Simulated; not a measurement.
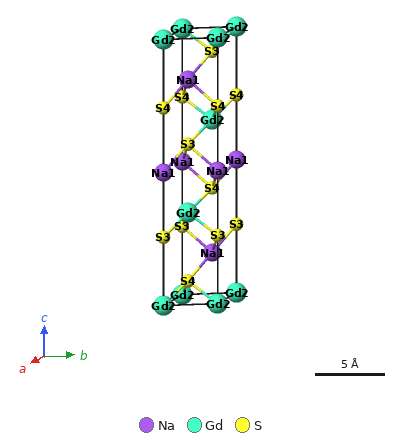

**Figure 1.** The input geometry (ball-and-stick view of the cell 3 times as large as that of the calculation, set on its symmetry axes, seen slightly off an axis; atoms are numbered from 1 in the order of the input). An atom can appear more than once, as a periodic image. Near neighbours in the periodic cell (some may lie outside the picture): Na has 6 S at 2.91 Å; Gd has 6 S at 2.75 Å; S has 3 Gd at 2.75 Å and 3 Na at 2.91 Å.

**Geometry relaxation of NaGdS₂ (part 1 of 2)**

NaGdS₂ (R-3m, 4 atoms in the cell), computed with DFT PBEsol+U, scalar-relativistic, plane waves, PAW, Ueff = 4 eV on Gd f, spin-polarised.

The structure was built on a prototype by a generator; it need not be a known phase. Figures and captions count atoms from 1; the log counts them from 0 in places.

### The input
```yaml
crystal:
  lattice:
    - [1.9915261363, 1.1498081509, 6.5843543234]
    - [-1.9915261363, 1.1498081509, 6.5843543234]
    - [0.0, -2.2996163018, 6.5843543234]
  atoms:
    - { symbol: Na, position: [0.5, 0.5, 0.5] }
    - { symbol: Gd, position: [0.0, 0.0, 0.0], spin: 7.65 }
    - { symbol: S, position: [0.2568618173, 0.2568618173, 0.2568618173] }
    - { symbol: S, position: [0.7431381827, 0.7431381827, 0.7431381827] }
basis:
  ecutwfc: 420
kpoints:
  mp_grid: { grid: [9, 9, 9] }
hamiltonian:
  xc: pbesol
  hubbard: { sites: [{ species: Gd, l: f, u_eff: 4.0 }] }
scf:
  occupations: { method: gaussian, width: 0.02 }
  lower_state_search: "off"
output:
  forces: true
  stress: true
  eigenvalues: true
  populations: true
  hubbard: { sites: [{ species: Gd, l: f }] }
  write_density: true
  write_potential: true
  elf: true
  volumetric_format: npy
magnetization:
  spin_polarized: true
relax:
  adjacent_minimum: "off"
  f_tol: 0.005
  max_steps: 80
  cell: { stress_tol: 0.05 }
```

Launch command:
```bash
dft run input.yaml --threads 8 --pin off --max-ram 14336MiB --backend cpu --events-out ev --progress --plain --runs-dir out
```

### What the program printed
```
basis.fft_grid_basis auto: the FFT boxes are laid along the combinations [[1, -1, 0], [0, 1, 0], [0, -1, 1]] of the cell's own vectors, 3.983, 6.974 and 3.983 Å long. The dense box has 27×48×27 points. Along the cell's own vectors, as sized, it would have 48×48×48, 3.16 times as many. Of the 12 symmetry operations that the crystal satisfies within crystal.symmetry.tolerance (time reversal apart; of a slab, those that keep its plane) the dense box along the cell's own vectors carries 12, and the one as laid loses 8 of those. basis.fft_grid_basis: typed keeps the cell's own vectors: state it where this run's energies or levels are differenced outside the engine with another run's, or held beside a run that keeps those vectors. Those combinations have planes normal to reciprocal vector 3, as the cell's own vectors have. Each planar average written beside output.write_density, output.write_potential has a row for each plane of the box: 27. The volumetric files lie along those combinations, not along the cell's own vectors: a cube or XSF file states them, and fields.json those of NumPy files.
Na: projections on atomic orbitals take those of the free atom [He] 2s2 2p6 3s1, of charge +0.00 (hamiltonian.pseudopotentials.projection_atoms); the dataset's partial waves leave at most 1.8e-8 of an orbital's norm unspanned inside its sphere
Gd: projections on atomic orbitals take those of the free atom [Kr 4d10] 4f7 5s2 5p6 5d1 6s2, of charge +0.00 (hamiltonian.pseudopotentials.projection_atoms); the dataset's partial waves leave at most 2.5e-4 of an orbital's norm unspanned inside its sphere
S: projections on atomic orbitals take those of the free atom [Ne] 3s2 3p4, of charge +0.00 (hamiltonian.pseudopotentials.projection_atoms); the dataset's partial waves leave at most 1.6e-7 of an orbital's norm unspanned inside its sphere
Engine: dft, aarch64-unknown-linux-gnu
Pseudopotentials: kind: paw
Pseudopotential: Na, paw, valence charge 9, recommended cutoff 420 eV (normal), Na.paw
Pseudopotential: Gd, paw, valence charge 18, recommended cutoff 420 eV (normal), Gd.paw
Pseudopotential: S, paw, valence charge 6, recommended cutoff 420 eV (normal), S.paw
Functional definition: PBEsol
  exchange = pbesol_x
  correlation = pbesol_c
Crystal: 4 atoms, lattice volume = 90.464 Å³
Basis set: ecut = 420 eV, 1781 PW (Γ), FFT grids on a1−a2, a2, −a2+a3, exchange–correlation on 54×96×54 points (8 copies of the dense FFT grid, shifted against one another)
Bands: 28, of which v1, the nominal top of the filled ones, is band 20 counted from 1 (19 counted from 0)
Symmetry: 12 space group operations
Space group: R-3m (ITA 166), of the structure as read, at distance tolerance 4.5e-5 Å
Magnetic group: BNS 166.97 (UNI 1327), of the structure as read, at distance tolerance 4.5e-5 Å
k-points: 85 of 729
Non-local potential: Na, projectors of the file, l = 0: 3, l = 1: 2, l = 2: 1
Non-local potential: Gd, projectors of the file, l = 0: 3, l = 1: 2, l = 2: 2, l = 3: 3
Non-local potential: S, projectors of the file, l = 0: 2, l = 1: 2, l = 2: 2
PAW form: soft (Blöchl's): semilocal exchange-correlation on the pseudo side does not see the compensation charge
PAW frozen core: Na, regenerated for the run's functional, and the local potential with it (the file was generated under x = pbe(κ = 0.804, μ = 0.2195149727645171), c = pbe(β = 0.06672455060314922))
PAW frozen core: Gd, regenerated for the run's functional, and the local potential with it (the file was generated under x = pbe(κ = 0.804, μ = 0.2195149727645171), c = pbe(β = 0.06672455060314922))
PAW frozen core: S, regenerated for the run's functional, and the local potential with it (the file was generated under x = pbe(κ = 0.804, μ = 0.2195149727645171), c = pbe(β = 0.06672455060314922))
PAW one-centre angular grid: Na, 110 points (default); XC on 64 Gauss nodes
PAW one-centre angular grid: Gd, 590 points (default); XC on 64 Gauss nodes
PAW one-centre angular grid: S, 110 points (default); XC on 64 Gauss nodes
Initial density: superposition of atomic densities (chi_scale 0.1, normalization cell, long waves kept (reshape's long-wave potential 0.01 eV rms))
Starting moments: Σ|m| = 7.65 μB on 1 of 4 sites
Initial wavefunctions: pseudopotential atomic-orbital guess
Functional: x = pbesol(κ = 0.804, μ = 0.12345679012345678), c = pbesol(β = 0.046)
SCF iter   1: F=—  HF=-12478.031852 eV  |F-HF|=—  |Δ(HF+E_count)|=         —  Δρ=1.56e-1 (↑1.44e-1 ↓1.56e-1)  dr2=1.49e0  dr2_m=1.83e1  M=7.000 μB ∫|m|=7.479 μB  β_m=1.00  ethr=3.10e-3  ⟨swp⟩=6.0  Hψ=22147  notcnv=0
preconditioner: auto → Resta (q_TF=auto, 2.371 Å⁻¹)  ε∞=5.2  [insulator: Δε(μ)=1.350 eV  Ē_g=9.657 eV  σ=0.020 eV  W_gap=1.00  n_scr=22 (ndim 8)  ℏωp=19.9 eV  f_vac=0.000  D(μ)=0.00/eV (n_scr^D=0)  ε∞_Penn≈5.2]
spin=Collinear: Resta preconditioning applied to the charge; magnetization (m = ρ↑ − ρ↓) channel mixes plain (no charge-response kernel on spin).
SCF iter   2: F=—  HF=-12475.096495 eV  |F-HF|=—  |Δ(HF+E_count)|=    2.94e0  Δρ=1.94e-2 (↑1.40e-2 ↓1.94e-2)  dr2=6.21e-1  dr2_m=1.10e-1  M=7.000 μB ∫|m|=7.234 μB  β_m=1.00  ethr=3.10e-3  ⟨swp⟩=2.2  Hψ=10412  notcnv=0  defer=340
SCF iter   3: F=—  HF=-12477.880373 eV  |F-HF|=—  |Δ(HF+E_count)|=    2.78e0  Δρ=4.06e-3 (↑4.06e-3 ↓3.73e-3)  dr2=5.38e-2  dr2_m=8.69e-4  M=7.000 μB ∫|m|=7.170 μB  β_m=1.00  ethr=1.59e-3  ⟨swp⟩=2.6  Hψ=8796  notcnv=0  defer=340
SCF iter   4: F=—  HF=-12479.470263 eV  |F-HF|=—  |Δ(HF+E_count)|=    1.59e0  Δρ=2.19e-3 (↑2.19e-3 ↓1.87e-3)  dr2=1.43e-2  dr2_m=7.63e-4  M=7.000 μB ∫|m|=7.155 μB  β_m=0.30  ethr=1.38e-4  ⟨swp⟩=2.5  Hψ=10095  notcnv=0  defer=340
SCF iter   5: F=—  HF=-12480.229529 eV  |F-HF|=—  |Δ(HF+E_count)|=   7.59e-1  Δρ=1.50e-3 (↑1.50e-3 ↓1.21e-3)  dr2=1.18e-3  dr2_m=1.16e-3  M=7.000 μB ∫|m|=7.155 μB  β_m=1.00  ethr=3.67e-5  ⟨swp⟩=2.6  Hψ=9441  notcnv=0  defer=340
SCF iter   6: F=—  HF=-12480.595132 eV  |F-HF|=—  |Δ(HF+E_count)|=   3.66e-1  Δρ=7.85e-4 (↑4.27e-4 ↓7.85e-4)  dr2=4.39e-4  dr2_m=1.42e-4  M=7.000 μB ∫|m|=7.152 μB  β_m=0.30  ethr=3.03e-6  ⟨swp⟩=2.5  Hψ=9377  notcnv=0  defer=340
SCF iter   7: F=—  HF=-12480.766118 eV  |F-HF|=—  |Δ(HF+E_count)|=   1.71e-1  Δρ=8.37e-4 (↑4.70e-4 ↓8.37e-4)  dr2=2.95e-4  dr2_m=2.58e-4  M=7.000 μB ∫|m|=7.151 μB  β_m=0.30  ethr=1.12e-6  ⟨swp⟩=2.5  Hψ=8976  notcnv=0  defer=340
Mixer restart at iter 7: flushing history
spin-set hold released at iteration 7 (site moments contracting): the magnetisation degrees of freedom join the quasi-Newton model from the next iteration; the mixer history was flushed
SCF iter   8: F=—  HF=-12480.849902 eV  |F-HF|=—  |Δ(HF+E_count)|=   8.38e-2  Δρ=7.71e-4 (↑5.01e-4 ↓7.71e-4)  dr2=1.25e-4  dr2_m=2.97e-4  M=7.000 μB ∫|m|=7.150 μB  β_m=0.65  ethr=7.57e-7  ⟨swp⟩=2.5  Hψ=8881  notcnv=0  defer=340
SCF iter   9: F=—  HF=-12480.933561 eV  |F-HF|=—  |Δ(HF+E_count)|=   8.37e-2  Δρ=3.60e-4 (↑3.60e-4 ↓2.47e-4)  dr2=1.90e-5  dr2_m=7.45e-5  M=7.000 μB ∫|m|=7.150 μB  β_m=0.82  ethr=3.22e-7  ⟨swp⟩=3.0  Hψ=10576  notcnv=0  defer=340
SCF iter  10: F=—  HF=-12480.933603 eV  |F-HF|=—  |Δ(HF+E_count)|=   4.24e-5  Δρ=1.03e-4 (↑1.03e-4 ↓5.74e-5)  dr2=4.41e-6  dr2_m=4.71e-6  M=7.000 μB ∫|m|=7.150 μB  β_m=0.91  ethr=4.86e-8  ⟨swp⟩=2.0  Hψ=8330  notcnv=0  defer=340
SCF iter  11: F=—  HF=-12480.933606 eV  |F-HF|=—  |Δ(HF+E_count)|=   2.76e-6  Δρ=1.78e-5 (↑1.78e-5 ↓1.36e-5)  dr2=1.03e-6  dr2_m=9.95e-9  M=7.000 μB ∫|m|=7.150 μB  β_m=0.76  ethr=1.13e-8  ⟨swp⟩=2.0  Hψ=7122  notcnv=0  defer=340
SCF iter  12: F=—  HF=-12480.933605 eV  |F-HF|=—  |Δ(HF+E_count)|=   4.47e-7  Δρ=5.19e-6 (↑5.19e-6 ↓5.09e-6)  dr2=1.40e-7  dr2_m=4.24e-9  M=7.000 μB ∫|m|=7.150 μB  β_m=0.88  ethr=2.64e-9  ⟨swp⟩=2.0  Hψ=7528  notcnv=0  defer=340
iter 13 did not close the SCF: its close was put off until two iterations running show no level that it waits for move by more than its bar (scf_convergence_deferred on its scf_iter line)
SCF iter  13: F=-12480.933605 eV  HF=-12480.933605 eV  |F-HF|=5.49e-9  |Δ(HF+E_count)|=   8.64e-8  Δρ=1.55e-6 (↑1.43e-6 ↓1.55e-6)  dr2=1.55e-8  dr2_m=6.07e-11  M=7.000 μB ∫|m|=7.150 μB  β_m=0.91  ethr=2.56e-10  ⟨swp⟩=15.2  Hψ=32473  notcnv=0
iter 14 did not close the SCF: its close was put off until two iterations running show no level that it waits for move by more than its bar (scf_convergence_deferred on its scf_iter line)
SCF iter  14: F=-12480.933605 eV  HF=-12480.933605 eV  |F-HF|=3.07e-10  |Δ(HF+E_count)|=   7.90e-9  Δρ=5.53e-7 (↑5.49e-7 ↓5.53e-7)  dr2=1.88e-9  dr2_m=6.19e-13  M=7.000 μB ∫|m|=7.150 μB  β_m=0.96  ethr=3.97e-11  ⟨swp⟩=5.6  Hψ=25588  notcnv=0
SCF iter  15: F=-12480.933605 eV  HF=-12480.933605 eV  |F-HF|=1.29e-10  |Δ(HF+E_count)|=  8.24e-10  Δρ=2.28e-7 (↑2.28e-7 ↓2.20e-7)  dr2=1.74e-10  dr2_m=6.82e-12  M=7.000 μB ∫|m|=7.150 μB  ethr=4.82e-12  ⟨swp⟩=5.1  Hψ=23153  notcnv=0
SCF 1 converged in 15 iterations: F = -12480.933605 eV  dr2 = 1.74e-10
  greatest PAW one-centre occupation: 0.999 electrons in one spin orbital (limit 2), on the Na atom at site 0 (counted from 0), in its partial waves of l = 0
relax step   1: F+E_penalty+E_count = -12480.93360538 eV  Δ(F+E_penalty+E_count) = +0.000e0 eV  max|allowed force component| = 1.187e-2 eV/Å  Δτ_max = 0.0000 Å  P = +0.025 GPa  Ω = 90.464 Å³  (15 SCF iters, dr2 threshold 1.00e-7 eV, accepted)
Crystal: 4 atoms, lattice volume = 90.510 Å³
Initial density: handed on by an earlier stage of this run
Starting moments: Σ|m| = 7.65 μB on 1 of 4 sites; this step starts from the density that it was given
Initial wavefunctions: those handed on with the density
iter 1 solved again at ethr=5.31e-8 eV; its pass at ethr=3.10e-3 eV (dr2=2.07e-5 eV) is discarded
SCF iter   1: F=—  HF=-12480.933577 eV  |F-HF|=—  |Δ(HF+E_count)|=         —  Δρ=6.30e-5 (↑6.30e-5 ↓6.27e-5)  dr2=2.11e-5  dr2_m=1.73e-6  M=7.000 μB ∫|m|=7.151 μB  β_m=0.30  ethr=5.31e-8  ⟨swp⟩=3.1  Hψ=23493  notcnv=0
preconditioner: auto → Resta (q_TF=auto, 2.371 Å⁻¹)  ε∞=3.5  [insulator: Δε(μ)=1.844 eV  Ē_g=14.542 eV  σ=0.020 eV  W_gap=1.00  n_scr=22 (ndim 8)  ℏωp=23.1 eV  f_vac=0.006  D(μ)=0.00/eV (n_scr^D=0)  ε∞_Penn≈3.5]
spin=Collinear: Resta preconditioning applied to the charge; magnetization (m = ρ↑ − ρ↓) channel mixes plain (no charge-response kernel on spin).
SCF iter   2: F=—  HF=-12480.933575 eV  |F-HF|=—  |Δ(HF+E_count)|=   1.89e-6  Δρ=4.67e-5 (↑4.26e-5 ↓4.67e-5)  dr2=7.62e-6  dr2_m=9.19e-7  M=7.000 μB ∫|m|=7.151 μB  β_m=0.55  ethr=5.31e-8  ⟨swp⟩=1.2  Hψ=4798  notcnv=0
SCF iter   3: F=—  HF=-12480.933573 eV  |F-HF|=—  |Δ(HF+E_count)|=   2.29e-6  Δρ=1.39e-5 (↑1.39e-5 ↓1.09e-5)  dr2=3.36e-7  dr2_m=7.80e-8  M=7.000 μB ∫|m|=7.151 μB  β_m=0.56  ethr=1.95e-8  ⟨swp⟩=2.0  Hψ=5703  notcnv=0
SCF iter   4: F=—  HF=-12480.933573 eV  |F-HF|=—  |Δ(HF+E_count)|=   1.97e-8  Δρ=4.47e-6 (↑3.53e-6 ↓4.47e-6)  dr2=3.66e-8  dr2_m=4.82e-9  M=7.000 μB ∫|m|=7.151 μB  β_m=0.61  ethr=8.61e-10  ⟨swp⟩=2.1  Hψ=7067  notcnv=0
SCF iter   5: F=-12480.933573 eV  HF=-12480.933573 eV  |F-HF|=1.80e-9  |Δ(HF+E_count)|=   8.38e-9  Δρ=1.21e-6 (↑1.21e-6 ↓1.12e-6)  dr2=3.40e-9  dr2_m=1.81e-10  M=7.000 μB ∫|m|=7.151 μB  ethr=2.26e-11  ⟨swp⟩=8.5  Hψ=27563  notcnv=0
SCF 2 converged in 5 iterations: F = -12480.933573 eV  dr2 = 3.40e-9
relax step   2: F+E_penalty+E_count = -12480.93357259 eV  Δ(F+E_penalty+E_count) = +3.279e-5 eV  max|allowed force component| = 1.829e-2 eV/Å  Δτ_max = 0.0032 Å  P = -0.076 GPa  Ω = 90.510 Å³  energy of the carried Pulay correction = -3.806e-6 eV  (5 SCF iters, dr2 threshold 8.80e-9 eV, rejected (line search))
iter 1 solved again at ethr=2.08e-8 eV; its pass at ethr=3.10e-3 eV (dr2=8.11e-6 eV) is discarded
SCF iter   1: F=—  HF=-12480.933624 eV  |F-HF|=—  |Δ(HF+E_count)|=         —  Δρ=6.28e-5 (↑5.89e-5 ↓6.28e-5)  dr2=8.34e-6  dr2_m=2.45e-6  M=7.000 μB ∫|m|=7.151 μB  β_m=0.30  ethr=2.08e-8  ⟨swp⟩=2.9  Hψ=24728  notcnv=0
preconditioner: auto → Resta (q_TF=auto, 2.371 Å⁻¹)  ε∞=3.5  [insulator: Δε(μ)=1.844 eV  Ē_g=14.543 eV  σ=0.020 eV  W_gap=1.00  n_scr=22 (ndim 8)  ℏωp=23.1 eV  f_vac=0.006  D(μ)=0.00/eV (n_scr^D=0)  ε∞_Penn≈3.5]
spin=Collinear: Resta preconditioning applied to the charge; magnetization (m = ρ↑ − ρ↓) channel mixes plain (no charge-response kernel on spin).
SCF iter   2: F=—  HF=-12480.933625 eV  |F-HF|=—  |Δ(HF+E_count)|=   9.02e-7  Δρ=4.66e-5 (↑4.13e-5 ↓4.66e-5)  dr2=2.92e-6  dr2_m=1.32e-6  M=7.000 μB ∫|m|=7.151 μB  β_m=0.58  ethr=2.08e-8  ⟨swp⟩=1.2  Hψ=4804  notcnv=0
SCF iter   3: F=—  HF=-12480.933623 eV  |F-HF|=—  |Δ(HF+E_count)|=   1.94e-6  Δρ=1.05e-5 (↑1.05e-5 ↓8.73e-6)  dr2=1.37e-7  dr2_m=6.08e-8  M=7.000 μB ∫|m|=7.151 μB  β_m=0.60  ethr=7.50e-9  ⟨swp⟩=2.0  Hψ=7482  notcnv=0
SCF iter   4: F=—  HF=-12480.933623 eV  |F-HF|=—  |Δ(HF+E_count)|=   1.11e-8  Δρ=2.50e-6 (↑1.79e-6 ↓2.50e-6)  dr2=1.05e-8  dr2_m=1.34e-9  M=7.000 μB ∫|m|=7.151 μB  β_m=0.61  ethr=3.50e-10  ⟨swp⟩=2.1  Hψ=7115  notcnv=0
SCF iter   5: F=—  HF=-12480.933623 eV  |F-HF|=—  |Δ(HF+E_count)|=   2.11e-9  Δρ=8.64e-7 (↑8.64e-7 ↓7.86e-7)  dr2=1.64e-9  dr2_m=1.35e-10  M=7.000 μB ∫|m|=7.151 μB  β_m=0.75  ethr=2.70e-11  ⟨swp⟩=2.3  Hψ=7018  notcnv=0
SCF iter   6: F=—  HF=-12480.933623 eV  |F-HF|=—  |Δ(HF+E_count)|=   1.04e-9  Δρ=1.86e-7 (↑1.86e-7 ↓1.79e-7)  dr2=6.12e-11  dr2_m=1.31e-11  M=7.000 μB ∫|m|=7.151 μB  β_m=0.84  ethr=4.21e-12  ⟨swp⟩=2.0  Hψ=7374  notcnv=0
SCF iter   7: F=-12480.933623 eV  HF=-12480.933623 eV  |F-HF|=3.64e-12  |Δ(HF+E_count)|=  6.18e-11  Δρ=4.59e-8 (↑4.59e-8 ↓3.32e-8)  dr2=6.10e-12  dr2_m=2.78e-13  M=7.000 μB ∫|m|=7.151 μB  ethr=1.00e-12  ⟨swp⟩=6.2  Hψ=18981  notcnv=0
SCF 3 converged in 7 iterations: F = -12480.933623 eV  dr2 = 6.10e-12
relax step   3: F+E_penalty+E_count = -12480.93362261 eV  Δ(F+E_penalty+E_count) = -1.722e-5 eV  max|allowed force component| = 3.068e-4 eV/Å  Δτ_max = 0.0014 Å  P = -0.007 GPa  Ω = 90.464 Å³  energy of the carried Pulay correction = +8.546e-9 eV  (7 SCF iters, accepted)
Initial wavefunctions: pseudopotential atomic-orbital guess (no wavefunctions were taken with the density)
iter 1 solved again at ethr=6.87e-9 eV; its pass at ethr=3.10e-3 eV (dr2=2.68e-6 eV) is discarded
SCF iter   1: F=—  HF=-12480.933622 eV  |F-HF|=—  |Δ(HF+E_count)|=         —  Δρ=1.51e-7 (↑1.30e-7 ↓1.51e-7)  dr2=3.43e-11  dr2_m=8.17e-12  M=7.000 μB ∫|m|=7.151 μB  β_m=0.30  ethr=6.87e-9  ⟨swp⟩=4.0  Hψ=37876  notcnv=0
eigensolver tolerance schedule: the retry pair's looser diagonalisation over-reported the residual by 78007.20 of it (diagonalisation noise at 0.21 of the residual, at the tolerance the schedule requests for it); recorded, not acted on — ethr = c·dr2/N_el stays at c = 1.0e-1
preconditioner: auto → Resta (q_TF=auto, 2.371 Å⁻¹)  ε∞=3.5  [insulator: Δε(μ)=1.846 eV  Ē_g=14.544 eV  σ=0.020 eV  W_gap=1.00  n_scr=22 (ndim 8)  ℏωp=23.1 eV  f_vac=0.006  D(μ)=0.00/eV (n_scr^D=0)  ε∞_Penn≈3.5]
spin=Collinear: Resta preconditioning applied to the charge; magnetization (m = ρ↑ − ρ↓) channel mixes plain (no charge-response kernel on spin).
SCF iter   2: F=-12480.933622 eV  HF=-12480.933622 eV  |F-HF|=1.82e-12  |Δ(HF+E_count)|=   1.57e-8  Δρ=1.05e-7 (↑5.41e-8 ↓1.05e-7)  dr2=1.36e-11  dr2_m=2.69e-12  M=7.000 μB ∫|m|=7.151 μB  ethr=1.00e-12  ⟨swp⟩=10.1  Hψ=27540  notcnv=0
SCF 4 converged in 2 iterations: F = -12480.933622 eV  dr2 = 1.36e-11
relax step   4: F+E_penalty+E_count = -12480.93362212 eV  Δ(F+E_penalty+E_count) = +4.851e-7 eV  max|allowed force component| = 3.065e-4 eV/Å  Δτ_max = 0.0000 Å  P = -0.007 GPa  Ω = 90.464 Å³  stress off target by 8.46e-3 GPa  SCF on the basis re-selected at this cell (its energy is not comparable with the rows above)  (2 SCF iters)
```

Cost: the PBEsol+U cell relaxation behind this (4 atoms in its input) needed 18 s of wall time on 8 threads of Arm Neoverse V1, with a peak memory of 0.9 GiB. The host was shared, and the program was a development build.
